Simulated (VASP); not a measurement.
Single-point calculation, with input and output: GaN (part 2 of 2)

The same run, continued: GaN (2 atoms in the cell); DFT, plane waves, PAW, settings varied from a PBE run (VASP 6.6.1); 8×8×8 k-mesh. The structure was built on a prototype by a generator.

Geometry of the input (Å; fractional positions):
```
0.0529  2.3317  2.3327
2.3219  0.0626  2.3230
2.2842  2.2843  0.1003
Ga 0.9927  0.0116  0.9899
N  0.2449  0.2580  0.2411
```

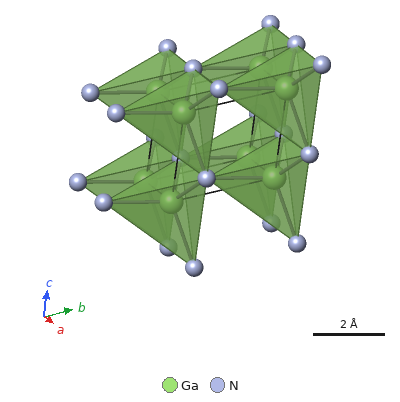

The input geometry (polyhedral view of the reduced cell, seen slightly off an axis; polyhedra are completed across the faces of the cell).

Parts of OUTCAR, continued:
```
  -0.18750000  0.43750000  0.31250000       0.004
  -0.06250000  0.43750000  0.31250000       0.004
   0.06250000 -0.43750000  0.31250000       0.004
   0.18750000 -0.43750000  0.31250000       0.004
   0.31250000 -0.43750000  0.31250000       0.004
   0.43750000 -0.43750000  0.31250000       0.004
  -0.43750000 -0.43750000  0.31250000       0.004
  -0.31250000 -0.43750000  0.31250000       0.004
  -0.18750000 -0.43750000  0.31250000       0.004
  -0.06250000 -0.43750000  0.31250000       0.004
   0.06250000 -0.31250000  0.31250000       0.004
   0.18750000 -0.31250000  0.31250000       0.004
   0.31250000 -0.31250000  0.31250000       0.004
   0.43750000 -0.31250000  0.31250000       0.004
  -0.43750000 -0.31250000  0.31250000       0.004
  -0.31250000 -0.31250000  0.31250000       0.004
  -0.18750000 -0.31250000  0.31250000       0.004
  -0.06250000 -0.31250000  0.31250000       0.004
   0.06250000 -0.18750000  0.31250000       0.004
   0.18750000 -0.18750000  0.31250000       0.004
   0.31250000 -0.18750000  0.31250000       0.004
   0.43750000 -0.18750000  0.31250000       0.004
  -0.43750000 -0.18750000  0.31250000       0.004
  -0.31250000 -0.18750000  0.31250000       0.004
  -0.18750000 -0.18750000  0.31250000       0.004
  -0.06250000 -0.18750000  0.31250000       0.004
   0.06250000 -0.06250000  0.31250000       0.004
   0.18750000 -0.06250000  0.31250000       0.004
   0.31250000 -0.06250000  0.31250000       0.004
   0.43750000 -0.06250000  0.31250000       0.004
  -0.43750000 -0.06250000  0.31250000       0.004
  -0.31250000 -0.06250000  0.31250000       0.004
  -0.18750000 -0.06250000  0.31250000       0.004
  -0.06250000 -0.06250000  0.31250000       0.004
   0.06250000  0.06250000  0.43750000       0.004
   0.18750000  0.06250000  0.43750000       0.004
   0.31250000  0.06250000  0.43750000       0.004
   0.43750000  0.06250000  0.43750000       0.004
  -0.43750000  0.06250000  0.43750000       0.004
  -0.31250000  0.06250000  0.43750000       0.004
  -0.18750000  0.06250000  0.43750000       0.004
  -0.06250000  0.06250000  0.43750000       0.004
   0.06250000  0.18750000  0.43750000       0.004
   0.18750000  0.18750000  0.43750000       0.004
   0.31250000  0.18750000  0.43750000       0.004
   0.43750000  0.18750000  0.43750000       0.004
  -0.43750000  0.18750000  0.43750000       0.004
  -0.31250000  0.18750000  0.43750000       0.004
  -0.18750000  0.18750000  0.43750000       0.004
  -0.06250000  0.18750000  0.43750000       0.004
   0.06250000  0.31250000  0.43750000       0.004
   0.18750000  0.31250000  0.43750000       0.004
   0.31250000  0.31250000  0.43750000       0.004
   0.43750000  0.31250000  0.43750000       0.004
  -0.43750000  0.31250000  0.43750000       0.004
  -0.31250000  0.31250000  0.43750000       0.004
  -0.18750000  0.31250000  0.43750000       0.004
  -0.06250000  0.31250000  0.43750000       0.004
   0.06250000  0.43750000  0.43750000       0.004
   0.18750000  0.43750000  0.43750000       0.004
   0.31250000  0.43750000  0.43750000       0.004
   0.43750000  0.43750000  0.43750000       0.004
  -0.43750000  0.43750000  0.43750000       0.004
  -0.31250000  0.43750000  0.43750000       0.004
  -0.18750000  0.43750000  0.43750000       0.004
  -0.06250000  0.43750000  0.43750000       0.004
   0.06250000 -0.43750000  0.43750000       0.004
   0.18750000 -0.43750000  0.43750000       0.004
   0.31250000 -0.43750000  0.43750000       0.004
   0.43750000 -0.43750000  0.43750000       0.004
  -0.43750000 -0.43750000  0.43750000       0.004
  -0.31250000 -0.43750000  0.43750000       0.004
  -0.18750000 -0.43750000  0.43750000       0.004
  -0.06250000 -0.43750000  0.43750000       0.004
   0.06250000 -0.31250000  0.43750000       0.004
   0.18750000 -0.31250000  0.43750000       0.004
   0.31250000 -0.31250000  0.43750000       0.004
   0.43750000 -0.31250000  0.43750000       0.004
  -0.43750000 -0.31250000  0.43750000       0.004
  -0.31250000 -0.31250000  0.43750000       0.004
  -0.18750000 -0.31250000  0.43750000       0.004
  -0.06250000 -0.31250000  0.43750000       0.004
   0.06250000 -0.18750000  0.43750000       0.004
   0.18750000 -0.18750000  0.43750000       0.004
   0.31250000 -0.18750000  0.43750000       0.004
   0.43750000 -0.18750000  0.43750000       0.004
  -0.43750000 -0.18750000  0.43750000       0.004
  -0.31250000 -0.18750000  0.43750000       0.004
  -0.18750000 -0.18750000  0.43750000       0.004
  -0.06250000 -0.18750000  0.43750000       0.004
   0.06250000 -0.06250000  0.43750000       0.004
   0.18750000 -0.06250000  0.43750000       0.004
   0.31250000 -0.06250000  0.43750000       0.004
   0.43750000 -0.06250000  0.43750000       0.004
  -0.43750000 -0.06250000  0.43750000       0.004
  -0.31250000 -0.06250000  0.43750000       0.004
  -0.18750000 -0.06250000  0.43750000       0.004
  -0.06250000 -0.06250000  0.43750000       0.004

 E-fermi :   5.4087

 k-point     1 :       0.0625    0.0625    0.0625
  band No.  band energies     occupation
      1     -10.7051      2.00000
      2      -8.4693      2.00000
      3      -8.4649      2.00000
      4      -8.4451      2.00000
      5      -8.1778      2.00000
      6      -8.1768      2.00000
      7       4.2640      2.00000
      8       4.9445      2.00000
      9       5.0320      2.00000
     10       6.9011      0.00000
     11      14.2371      0.00000
     12      15.2118      0.00000
     13      15.8791      0.00000
     14      22.3365      0.00000
     15      22.9202      0.00000
     16      23.0067      0.00000

 k-point     2 :       0.1875    0.0625    0.0625
  band No.  band energies     occupation
      1     -10.5136      2.00000
      2      -8.4470      2.00000
      3      -8.4406      2.00000
      4      -8.3516      2.00000
      5      -8.1823      2.00000
      6      -8.1704      2.00000
      7       2.9292      2.00000
      8       4.3588      2.00000
      9       4.9175      2.00000
     10       8.0866      0.00000
     11      13.9418      0.00000
     12      15.1392      0.00000
     13      16.0138      0.00000
     14      21.2808      0.00000
     15      21.4432      0.00000
     16      23.3599      0.00000

 k-point     3 :       0.3125    0.0625    0.0625
  band No.  band energies     occupation
      1     -10.1817      2.00000
      2      -8.4093      2.00000
      3      -8.4039      2.00000
      4      -8.1800      2.00000
      5      -8.1745      2.00000
      6      -7.9642      2.00000
      7       0.8049      2.00000
      8       3.8980      2.00000
      9       4.5624      2.00000
     10       9.1611      0.00000
     11      13.5470      0.00000
     12      15.0166      0.00000
     13      16.0441      0.00000
     14      20.8088      0.00000
     15      21.4934      0.00000
     16      22.5823      0.00000

 k-point     4 :       0.4375    0.0625    0.0625
  band No.  band energies     occupation
      1      -9.9721      2.00000
      2      -8.3953      2.00000
      3      -8.3801      2.00000
      4      -8.1551      2.00000
      5      -8.1445      2.00000
      6      -7.2662      2.00000
      7      -1.1359      2.00000
      8       3.6988      2.00000
      9       4.1976      2.00000
     10       9.5851      0.00000
     11      13.3287      0.00000
     12      14.9677      0.00000
     13      15.7883      0.00000
     14      20.6852      0.00000
     15      23.0372      0.00000
     16      23.5483      0.00000

 k-point     5 :      -0.4375    0.0625    0.0625
  band No.  band energies     occupation
      1      -9.9258      2.00000
      2      -8.3935      2.00000
      3      -8.3744      2.00000
      4      -8.1536      2.00000
      5      -8.1234      2.00000
      6      -6.9114      2.00000
      7      -1.8318      2.00000
      8       3.7758      2.00000
      9       4.0133      2.00000
     10       9.6324      0.00000
     11      13.1636      0.00000
     12      14.9748      0.00000
     13      15.7245      0.00000
     14      20.6090      0.00000
     15      22.9391      0.00000
     16      25.0641      0.00000

 [... the levels of 250 k-points are left out ...]

 k-point   256 :      -0.0625   -0.0625    0.4375
  band No.  band energies     occupation
      1      -9.9029      2.00000
      2      -8.3806      2.00000
      3      -8.3657      2.00000
      4      -8.1425      2.00000
      5      -8.1171      2.00000
      6      -6.7511      2.00000
      7      -1.7539      2.00000
      8       3.6193      2.00000
      9       3.8077      2.00000
     10       9.3220      0.00000
     11      13.2467      0.00000
     12      14.8533      0.00000
     13      15.1642      0.00000
     14      20.3284      0.00000
     15      23.2231      0.00000
     16      24.8261      0.00000

  Total        0.0518971      0.0561074      0.0782347     -0.0649714     -1.1975557     -1.0722110
  in kB        3.5250349      3.8110123      5.3139787     -4.4130887    -81.3422391    -72.8283800
  external PRESSURE =       4.2166753 kB  Pullay stress =       0.0000000 kB

 POSITION                                       TOTAL-FORCE (eV/Angst)
 -----------------------------------------------------------------------------------
      2.34058      4.57663      2.44191         0.270098      0.356287     -0.099602
      1.16273      1.13793      1.19479        -0.270098     -0.356287      0.099602
 -----------------------------------------------------------------------------------
    total drift:                                0.000097      0.000173      0.000049

  FREE ENERGIE OF THE ION-ELECTRON SYSTEM (eV)
  ---------------------------------------------------
  free  energy   TOTEN  =       -12.1024601496 eV

  energy  without entropy=      -12.1024601496  energy(sigma->0) =      -12.10246015
```

Results in brief:

| quantity | value |
| --- | --- |
| outcome | converged |
| space group (tolerance 0.01 Å) | P1 (1) |
| electrons treated | 18 |
| free energy | −12.1025 eV |
| Fermi energy | 5.409 eV |
| band gap | 1.87 eV |
| pressure | 0.42 GPa |
| largest force (length of the vector) | 0.458 eV/Å |
| hardware | 1 CPU thread, shared host |
| wall time | 33 s |
| peak memory | 0.22 GiB |

Remarks:

Settings noted for this run: NELM = 84.

Hardware: one MPI rank of Intel Xeon 6975P-C. The machine was shared with other jobs.
